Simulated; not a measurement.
Bi2Te3

```
CELL_PARAMETERS angstrom
7.62801 0.00000 0.02135
0.00000 13.26650 0.00000
-2.51675 0.00000 7.21075
ATOMIC_POSITIONS crystal
Bi 0.00000 0.08541 0.75000
Bi 0.50000 0.58541 0.75000
Bi 0.00000 0.91459 0.25000
Bi 0.50000 0.41459 0.25000
Bi 0.00000 0.23253 0.25000
Bi 0.50000 0.73253 0.25000
Bi 0.00000 0.76747 0.75000
Bi 0.50000 0.26747 0.75000
Te 0.25317 0.07998 0.49699
Te 0.75317 0.57998 0.49699
Te 0.24683 0.42002 0.50301
Te 0.74683 0.92002 0.50301
Te 0.25000 0.75000 0.50000
Te 0.75000 0.25000 0.50000
Te 0.24683 0.57998 0.00301
Te 0.74683 0.07998 0.00301
Te 0.25317 0.92002 0.99699
Te 0.75317 0.42002 0.99699
Te 0.25000 0.25000 0.00000
Te 0.75000 0.75000 0.00000
```

Space group C2/c; a structure from a database of computed crystals, not necessarily the ambient phase; started from the Sc2Se3-15 prototype, which need not be the ambient phase.

Theory: DFT, r2SCAN+rVV10, plane waves, PAW.

### What will maps of the valence pseudo-density and electron localisation function show?

Bi–Te (3.00 Å): the density is about 0.33 e/Å³ at the midpoint; the ELF peaks at about 0.65 in the valence shell of Te, 1.3 Å from its nucleus, and drops to about 0.35 between the two atoms.
Bi–Te (3.11 Å): ρ at the midpoint is about 0.26 e/Å³; the ELF peaks at about 0.60 in the valence shell of Te, 1.2 Å from its nucleus, and drops to about 0.35 between the two atoms.
Bi–Te (3.33 Å): ρ at the midpoint is about 0.18 e/Å³; the ELF peaks at about 0.65 in the valence shell of Te, 1.2 Å from its nucleus, and drops to about 0.30 between the two atoms.

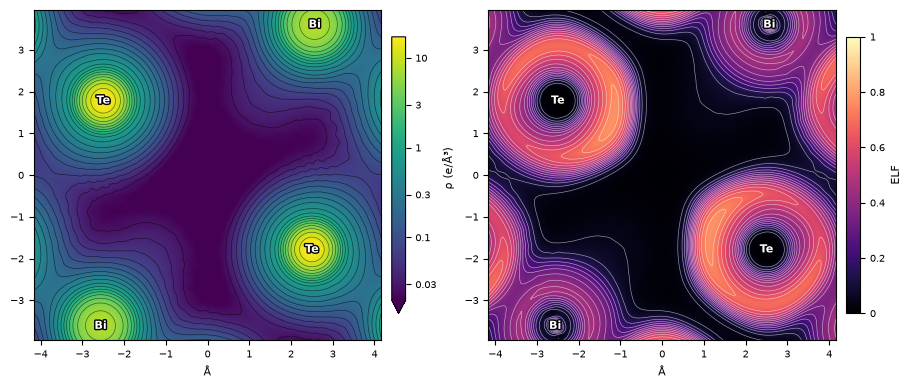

Computed valence pseudo-density and electron localisation function on the (010) plane of the conventional cell, in this order. 

Time and hardware: the r2SCAN+rVV10 single point behind this (10 atoms in its input) took 55 s (wall time) on 4 threads of Arm Neoverse V1, with a peak memory of 2.5 GiB. Launch command: `dft run input.yaml --threads 4 --pin off --max-ram 4608MiB --backend cpu --events-out ev --progress --plain --runs-dir out`. The host was shared, so the time is rough. The program was a development build.
